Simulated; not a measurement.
## What a change does: single-point calculation on NiSi$_{3}$

System: NiSi$_{3}$ (Pm-3m, 4 atoms in the cell).
Method of run A: DFT r2SCAN, scalar-relativistic, plane waves, PAW, spin-polarised.

The structure was built on a prototype by a generator; it need not be a known phase. Text and figures count atoms from 1; the logs count them from 0 in places.

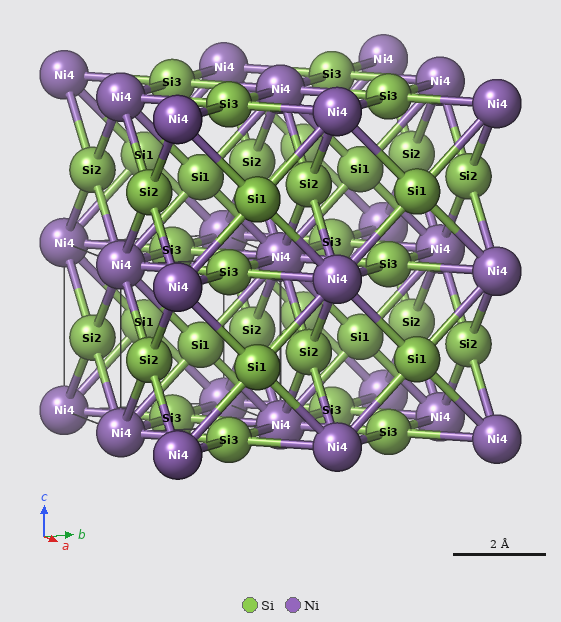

The input geometry (ball-and-stick view of the cell of the calculation, repeated 2 × 2 × 2, seen slightly off an axis; atoms are numbered from 1 in the order of the input). An atom can appear more than once, as a periodic image.

## Input file, run A
```yaml
crystal:
  lattice:
    - [3.7003493966, 0.0, 0.0]
    - [0.0, 3.7003493966, 0.0]
    - [0.0, 0.0, 3.7003493966]
  atoms:
    - { symbol: Si, position: [0.0, 0.5, 0.5] }
    - { symbol: Si, position: [0.5, 0.0, 0.5] }
    - { symbol: Si, position: [0.5, 0.5, 0.0] }
    - { symbol: Ni, position: [0.0, 0.0, 0.0], spin: 2.5 }
basis:
  ecutwfc: 500
kpoints:
  mp_grid: { grid: [12, 12, 12] }
hamiltonian:
  xc: r2scan
scf:
  occupations: { method: gaussian, width: 0.1 }
  lower_state_search: "off"
output:
  forces: true
  stress: true
  eigenvalues: true
  populations: true
magnetization:
  spin_polarized: true
```

Launched with:
```bash
dft run input.yaml --threads 1 --pin off --max-ram 2560MiB --backend cpu --events-out ev --progress --plain --runs-dir out
```

Hardware: 1 thread of Arm Neoverse V1, 24 GiB of memory available, shared host.

## Output, shortened to warnings, some set-up lines, iterations and results (run A)
```
WARN: the starting moments were not kept: the SCF closed with an absolute magnetisation of 4.4e-6 μB, where they sum to 2.5 μB in size (1 site). That is at most 0.1 of that sum. Measured as dr2_m measures the in/out step, that magnetisation stands 4.7e-12 eV from none, at or under the dr2_threshold of 1.0e-7 eV: it is no larger than a step whose dr2_m would equal this threshold. The system may …
Basis set: ecut = 500 eV, 1309 PW (Γ), exchange–correlation on 108×108×108 points (64 copies of the dense FFT grid, shifted against one another)
Symmetry: 48 space group operations
k-points: 84 of 1728
Initial density: superposition of atomic densities (chi_scale 0.1, normalization cell)
[...]
SCF iter   1: F=-7754.836776 eV  HF=-7760.568921 eV  |F-HF|=5.73e0  |Δ(HF+E_count)|=         —  Δρ=1.84e-1 (↑5.74e-2 ↓1.84e-1)  dr2=8.13e0  dr2_τ=7.82e-2  dr2_m=6.59e0  …
SCF iter   2: F=-7759.971655 eV  HF=-7760.523022 eV  |F-HF|=5.51e-1  |Δ(HF+E_count)|=   4.59e-2  Δρ=8.74e-2 (↑8.74e-2 ↓4.10e-2)  dr2=8.27e-1  dr2_τ=1.07e-2  dr2_m=1.79e0  …
SCF iter   3: F=-7760.199344 eV  HF=-7760.675393 eV  |F-HF|=4.76e-1  |Δ(HF+E_count)|=   1.52e-1  Δρ=8.30e-2 (↑4.73e-2 ↓8.30e-2)  dr2=1.09e0  dr2_τ=1.14e-2  dr2_m=1.92e0  …
SCF iter   4: F=-7757.657848 eV  HF=-7760.930272 eV  |F-HF|=3.27e0  |Δ(HF+E_count)|=   2.55e-1  Δρ=7.64e-2 (↑7.64e-2 ↓2.45e-2)  dr2=3.98e0  dr2_τ=8.27e-3  dr2_m=3.36e-1  …
SCF iter   5: F=-7760.594850 eV  HF=-7760.765377 eV  |F-HF|=1.71e-1  |Δ(HF+E_count)|=   1.65e-1  Δρ=4.90e-2 (↑4.90e-2 ↓1.89e-2)  dr2=3.66e-1  dr2_τ=5.49e-3  dr2_m=5.31e-1  …
[... 17 lines ...]
SCF iter  23: F=-7760.953427 eV  HF=-7760.953427 eV  |F-HF|=1.31e-7  |Δ(HF+E_count)|=   3.27e-6  Δρ=3.69e-5 (↑3.69e-5 ↓9.96e-6)  dr2=3.52e-7  dr2_τ=1.58e-9  dr2_m=2.47e-7  …
SCF iter  24: F=-7760.953428 eV  HF=-7760.953427 eV  |F-HF|=2.88e-7  |Δ(HF+E_count)|=   2.45e-7  Δρ=9.03e-6 (↑9.03e-6 ↓6.54e-6)  dr2=2.74e-9  dr2_τ=5.64e-11  dr2_m=2.81e-8  …
SCF iter  25: F=-7760.953428 eV  HF=-7760.953428 eV  |F-HF|=1.81e-9  |Δ(HF+E_count)|=   4.13e-7  Δρ=9.98e-7 (↑9.98e-7 ↓3.27e-7)  dr2=2.98e-10  dr2_τ=1.28e-12  dr2_m=1.43e-10  …
SCF iter  26: F=-7760.953428 eV  HF=-7760.953428 eV  |F-HF|=1.91e-11  |Δ(HF+E_count)|=  8.59e-10  Δρ=7.72e-7 (↑7.72e-7 ↓7.03e-7)  dr2=8.26e-10  dr2_τ=8.92e-13  dr2_m=4.36e-12 …
SCF 1 converged in 26 iterations: F = -7760.953428 eV  dr2 = 8.26e-10
this state was not tested for a lower state beside it, because the mixer in use, unlike msr1, does not test its closes by its own steps (another_mixer; see scf.mixing.algorithm and scf.lower_state_search)
SCF converged after 26 iterations
Magnetization: -0.0000 μB (15.0000 up, 15.0000 down)
Absolute magnetization: 0.0000 μB (∫|ρ↑−ρ↓|, with the PAW one-centre terms)
Spin contamination: 0.0000 ħ² per cell (⟨S²⟩ above its minimum at these occupations)
Per-site moments (μB) at R_I (Å): [(9.974640904350475e-9, 1.0793236373268564), (9.974641009878498e-9, 1.0793236373268564), (9.974640895429124e-9, 1.0793236373268564), (-1.3326406710015867e-6, 1.0793236373268564)]
Free energy (F): -7760.953428 eV
Harris-Foulkes:  -7760.953428 eV  (|F-HF|=1.91e-11)
Internal energy: -7760.942995 eV  (E = F + TS)
E sigma→0 (E₀):  -7760.948211 eV
Entropy (-TS):   -0.010433 eV (-2.608 meV/atom)
Fermi energy:    13.490414 eV
--- Per-component energies (eV) ---
  E_band       = -311.960938
  E_kinetic    = 412.154077
  E_local      = -4982.054724  (includes V_loc(G=0)·N_el)
  E_nonlocal   = 717.702035
  E_hartree    = 2186.712028
  E_xc         = -236.612355
  E_vxc        = -272.662324  (∫ρ·V_xc dr)
  E_paw        = -3206.216806  (= ΣΔE_a)
  E_vpaw       = -576.058993  (= ΣTr[D̂ρ^β])
  E_aug_tail   = 0.000274  (compensation charges beyond the density's cutoff)
  E_vtau       = 15.537386  (kinetic-family band-sum trace: ∫τ·v_τ [+ j·A + Jᵃ·Aᵃ] dr)
  E_ewald      = -2652.098155
  E_core_change = -0.529368  (= ΣΔE_core)
  E_smearing   = -0.010433  (= −TS)
  E_closure    = -0.000000  (closes the sum)
  Σ components = -7760.953428   (vs F -7760.953428, Δ=0.00e0)
--- Forces (eV/Å), atoms counted from 1 ---
  atom   1  Si     0.00000000     0.00000000    -0.00000000
  atom   2  Si    -0.00000000     0.00000000     0.00000000
  atom   3  Si    -0.00000000    -0.00000000     0.00000000
  atom   4  Ni    -0.00000000     0.00000000    -0.00000000
  max |Σ_I F_I| component: 2.07e-30 eV/Å
--- Stress (GPa, compression-positive) ---
       -1.273212       0.000000       0.000000
        0.000000      -1.273212       0.000000
        0.000000       0.000000      -1.273212
  P = ⅓ Tr σ = -1.2732 GPa (-12.732 kbar)
--- Löwdin populations: 4 sites ---
  site symbol       q [e]    m [muB]
     0     Si      3.9724    -0.0000
     1     Si      3.9724    -0.0000
     2     Si      3.9724    -0.0000
     3     Ni     17.5442    -0.0000
  spilling = 0.017952 (of n_electrons = 30.000000)
```

The input of run B differs as follows (lines with − go, lines with + come):
```diff
-    - { symbol: Ni, position: [0.0, 0.0, 0.0], spin: 2.5 }
+    - { symbol: Ni, position: [0.0, 0.0, 0.0] }
-  populations: true
-magnetization:
-  spin_polarized: true
```

Predict how the results change.

The energy is the same within 0.01 meV per atom. The SCF takes 9 iterations against 26. On the same kind of shared host run B took about 0.19 times as long. The two runs start from different initial densities, which also moves the count.

## Output, shortened to warnings, some set-up lines, iterations and results (run B)
```
Basis set: ecut = 500 eV, 1309 PW (Γ), exchange–correlation on 108×108×108 points (64 copies of the dense FFT grid, shifted against one another)
Symmetry: 48 space group operations
k-points: 84 of 1728
Initial density: superposition of atomic densities (neutral atoms: chi_scale 0, normalization atom), corrected by the library's trained network
[...]
SCF iter   1: F=-7759.778499 eV  HF=-7761.004111 eV  |F-HF|=1.23e0  |Δ(HF+E_count)|=         —  Δρ=5.70e-2  dr2=1.47e0  dr2_τ=7.37e-2  ethr=1.77e-3  ⟨swp⟩=5.5  Hψ=8408  …
SCF iter   2: F=-7757.490535 eV  HF=-7761.292711 eV  |F-HF|=3.80e0  |Δ(HF+E_count)|=   2.89e-1  Δρ=1.04e-1  dr2=3.72e0  dr2_τ=1.62e-2  ethr=1.77e-3  ⟨swp⟩=2.8  Hψ=4262  …
SCF iter   3: F=-7760.874966 eV  HF=-7760.968088 eV  |F-HF|=9.31e-2  |Δ(HF+E_count)|=   3.25e-1  Δρ=1.38e-2  dr2=1.14e-1  dr2_τ=1.93e-4  ethr=1.77e-3  ⟨swp⟩=2.6  Hψ=3878  …
SCF iter   4: F=-7760.896784 eV  HF=-7760.957737 eV  |F-HF|=6.10e-2  |Δ(HF+E_count)|=   1.04e-2  Δρ=1.47e-2  dr2=7.69e-2  dr2_τ=2.89e-4  ethr=3.81e-4  ⟨swp⟩=2.1  Hψ=2745  …
SCF iter   5: F=-7760.929790 eV  HF=-7760.955781 eV  |F-HF|=2.60e-2  |Δ(HF+E_count)|=   1.96e-3  Δρ=9.02e-3  dr2=2.96e-2  dr2_τ=1.66e-4  ethr=2.56e-4  ⟨swp⟩=1.2  Hψ=2529  …
SCF iter   6: F=-7760.953128 eV  HF=-7760.953449 eV  |F-HF|=3.22e-4  |Δ(HF+E_count)|=   2.33e-3  Δρ=9.11e-4  dr2=3.22e-4  dr2_τ=2.87e-6  ethr=9.87e-5  ⟨swp⟩=1.5  Hψ=1995  …
SCF iter   7: F=-7760.953425 eV  HF=-7760.953432 eV  |F-HF|=7.39e-6  |Δ(HF+E_count)|=   1.72e-5  Δρ=1.37e-4  dr2=9.57e-6  dr2_τ=3.68e-8  ethr=1.07e-6  ⟨swp⟩=2.0  Hψ=2205  …
SCF iter   8: F=-7760.953427 eV  HF=-7760.953428 eV  |F-HF|=5.90e-7  |Δ(HF+E_count)|=   4.34e-6  Δρ=3.97e-5  dr2=5.86e-7  dr2_τ=2.69e-9  ethr=3.19e-8  ⟨swp⟩=2.0  Hψ=2191  …
SCF iter   9: F=-7760.953428 eV  HF=-7760.953428 eV  |F-HF|=9.81e-10  |Δ(HF+E_count)|=   3.49e-8  Δρ=2.22e-6  dr2=3.07e-9  dr2_τ=2.52e-11  ethr=3.33e-10  ⟨swp⟩=5.4  Hψ=7029  …
SCF 1 converged in 9 iterations: F = -7760.953428 eV  dr2 = 3.07e-9
SCF converged after 9 iterations
Free energy (F): -7760.953428 eV
Harris-Foulkes:  -7760.953428 eV  (|F-HF|=9.81e-10)
Internal energy: -7760.942994 eV  (E = F + TS)
E sigma→0 (E₀):  -7760.948211 eV
Entropy (-TS):   -0.010433 eV (-2.608 meV/atom)
Fermi energy:    13.490419 eV
--- Per-component energies (eV) ---
  E_band       = -311.960535
  E_kinetic    = 412.154093
  E_local      = -4982.048623  (includes V_loc(G=0)·N_el)
  E_nonlocal   = 717.700958
  E_hartree    = 2186.706659
  E_xc         = -236.612499
  E_vxc        = -272.662530  (∫ρ·V_xc dr)
  E_paw        = -3206.216332  (= ΣΔE_a)
  E_vpaw       = -576.058445  (= ΣTr[D̂ρ^β])
  E_aug_tail   = 0.000274  (compensation charges beyond the density's cutoff)
  E_vtau       = 15.537399  (kinetic-family band-sum trace: ∫τ·v_τ [+ j·A + Jᵃ·Aᵃ] dr)
  E_ewald      = -2652.098155
  E_core_change = -0.529368  (= ΣΔE_core)
  E_smearing   = -0.010433  (= −TS)
  E_closure    = 0.000000  (closes the sum)
  Σ components = -7760.953428   (vs F -7760.953428, Δ=0.00e0)
--- Forces (eV/Å), atoms counted from 1 ---
  atom   1  Si     0.00000000     0.00000000     0.00000000
  atom   2  Si    -0.00000000     0.00000000    -0.00000000
  atom   3  Si    -0.00000000    -0.00000000    -0.00000000
  atom   4  Ni     0.00000000    -0.00000000     0.00000000
  max |Σ_I F_I| component: 8.87e-31 eV/Å
--- Stress (GPa, compression-positive) ---
       -1.273367       0.000000       0.000000
        0.000000      -1.273367       0.000000
        0.000000       0.000000      -1.273367
  P = ⅓ Tr σ = -1.2734 GPa (-12.734 kbar)
```

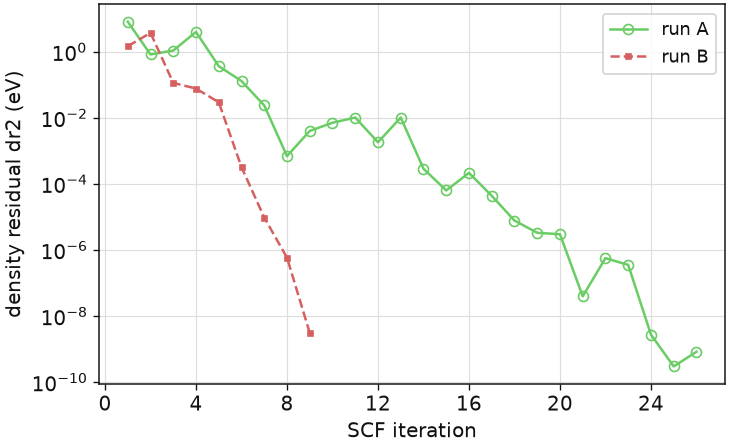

Convergence of the two runs: density residual dr2 against the SCF iteration. Run A takes 26 iterations in all, and run B takes 9.

## The two runs side by side

```tsv
quantity	run A	run B
outcome	converged	converged
free energy per atom (eV)	−1940.2384	−1940.2384
energy per atom, smearing taken to zero (eV)	−1940.2371	−1940.2371
gap on the mesh (eV)	0.00	0.00
net moment of the cell (μB)	0.00	–
absolute moment of the cell (μB)	0.00	–
pressure (GPa)	−1.27	−1.27
largest force (eV/Å)	0.000	0.000
SCF iterations	26	9
irreducible k-points	84	84
plane waves at Γ	1309	1309
wall time (shared host)	74 s	14 s
```

For run A: The electronic state found may not be the lowest one. Warnings: starting moments were lost or changed; no lower state was ruled out. For run B: The run has no spin polarisation, so a magnetic state may lie lower.
